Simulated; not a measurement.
Given this structure, the geometry relaxed with the program, DFT PBE, scalar-relativistic, plane waves, PAW; the starting structure was generated, so it need not be a known form of this composition, written in its standard cell:

```
CELL_PARAMETERS angstrom
5.74555 0.00000 0.00000
0.00000 5.74555 0.00000
0.00000 0.00000 5.74555
ATOMIC_POSITIONS crystal
Ga 0.50000 0.50000 0.50000
As 0.75000 0.25000 0.75000
Ga 0.50000 0.00000 0.00000
As 0.75000 0.75000 0.25000
Ga 0.00000 0.50000 0.00000
As 0.25000 0.25000 0.25000
Ga 0.00000 0.00000 0.50000
As 0.25000 0.75000 0.75000
```

Predict the [001] zone-axis pattern (200 kV, kinematic, B = 0.5 Å²).

Answer. The spots form a square net with both shortest vectors at d = 2.87 Å, 90.0° apart. They are 2 0 0 (weak) and 0 2 0 (weak). The pattern has symmetry 4mm. The lattice centring (F) removes all reflections that break h + k = 2n, h + l = 2n; reflections such as 2 -4 0, 2 4 0, 4 -2 0 are allowed by the space group alone, but for these atoms absent or too weak to see.

Strongest reflections with d > 0.88 Å, one of each family (|F|² from tabulated Gaussian fits of the electron scattering factors, times a small damping for the curvature of the Ewald sphere):

```csv
hkl,d (Å),I (strongest = 100)
2 2 0,2.031,100
4 0 0,1.436,47
4 4 0,1.016,19
6 2 0,0.908,14
2 0 0,2.873,1
```

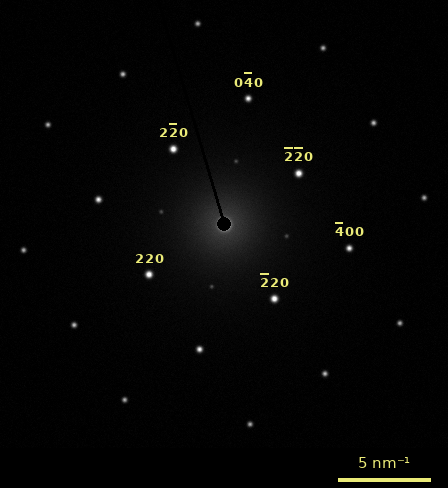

Calculated pattern, seen from the source side with [001] pointing towards the source.

Time and hardware: the PBE cell relaxation behind this (6 atoms in its input) took 2.1 min of wall time on one thread of Intel Xeon Platinum 8488C (Sapphire Rapids), with a peak memory of 0.69 GiB. The command was `dft run input.yaml --threads 1 --pin off --max-ram 2560MiB --backend cpu --events-out ev --progress --plain --runs-dir out`. The host was shared, and the program was a development build.
